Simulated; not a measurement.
## Electronic structure of As$_{2}$H (slab) in real space

Input

```
crystal:
  lattice:
    - [3.5713387681, 0.0, 0.0]
    - [-1.7856693841, 3.0928700987, 0.0]
    - [0.0, 0.0, 18.3976402524]
  atoms:
    - { symbol: As, position: [0.3333333333, 0.6666666667, 0.2933876398] }
    - { symbol: As, position: [0.6666666667, 0.3333333333, 0.2174191877] }
    - { symbol: H, position: [0.6666666667, 0.6666666667, 0.431992372], spin: 1.0 }
basis:
  ecutwfc: 420
kpoints:
  mp_grid: { grid: [9, 9, 1] }
hamiltonian:
  xc: pbe
  dispersion: d3bj
scf:
  occupations: { method: gaussian, width: 0.05 }
output:
  forces: true
  eigenvalues: true
  populations: true
  write_density: true
  write_potential: true
  elf: true
  volumetric_format: npy
magnetization:
  spin_polarized: true
efield:
  axis: 3
  dipole_correction: true
  ramp_width: 0.04
```

Command:

```sh
dft run input.yaml --threads 1 --pin off --max-ram 3072MiB --backend cpu --events-out ev --progress --plain --runs-dir out
```

Spin-polarised.

The calculation used an electronic-structure code, DFT PBE+D3(BJ), scalar-relativistic, plane waves, PAW.

In a PAW calculation such maps are meaningful between the atoms, not at the nuclei.

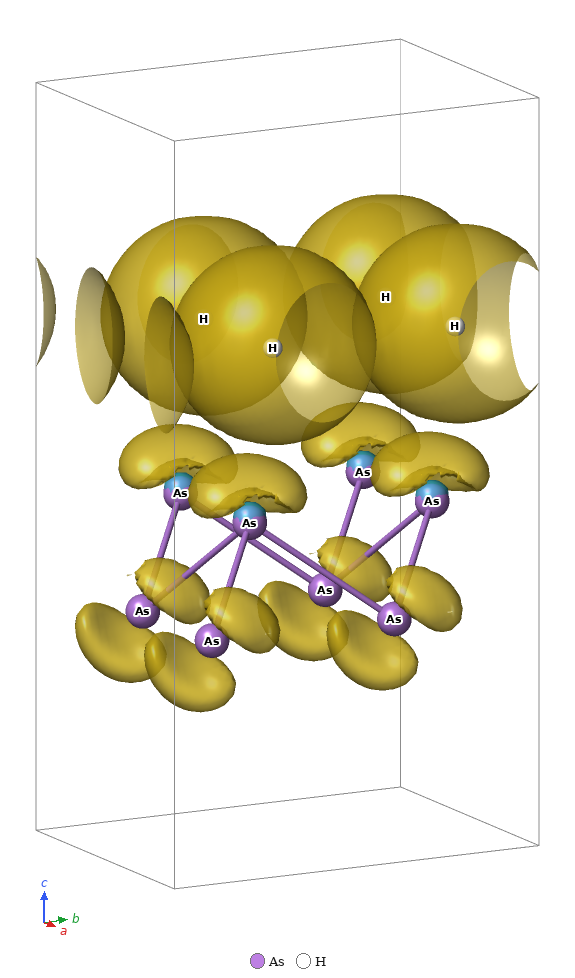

Figure 1. Isosurfaces of the magnetisation density (up minus down) at +0.01 (yellow) and −0.01 e/Å³ (cyan), seen slightly off an axis. Sticks mark near contacts.

### Which atoms carry the moments, and with what signs?

The largest spin moments sit on H: +0.8 μB in one cell of 3 atoms: a single local moment. The cell of the calculation (3 atoms) carries 1.0 μB of net spin moment.

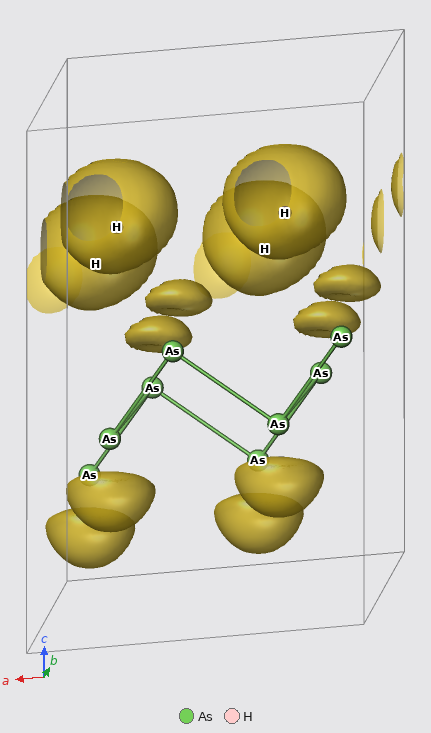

Figure 2. Isosurface of the electron localisation function at 0.8 (yellow), seen at an oblique angle. Only the valence region is drawn (cores and ρ < 0.01 e/Å³ removed). Sticks mark near contacts.

### Identify the bonds, lone pairs and shells in this picture.

The surface consists of one region around a hydrogen nucleus and two lobes on As, pointing away from the bonds (non-bonding electrons), counted in one cell of 3 atoms. Counts are for one cell; the picture repeats the cell along the surface. Along the contacts the grid gives the following. As–As (2.49 Å): the ELF peaks at about 0.75 between the atoms, as expected for localised, covalent bonding. As–H (2.81 Å): the ELF climbs to about 1 towards the hydrogen, as it does in any bond to H.

### Metal or insulator at this level of theory?

It is gapped, with a Kohn–Sham gap of 1.2 eV on the k-point mesh (the band edges may lie off the mesh, which would make the gap smaller).

Run time: the PBE+D3(BJ) single point behind this (3 atoms in its input) took 48 s of wall time on one thread of Arm Neoverse V1, with a peak memory of 0.53 GiB. The host was shared, so the time is rough. The program was a development build.
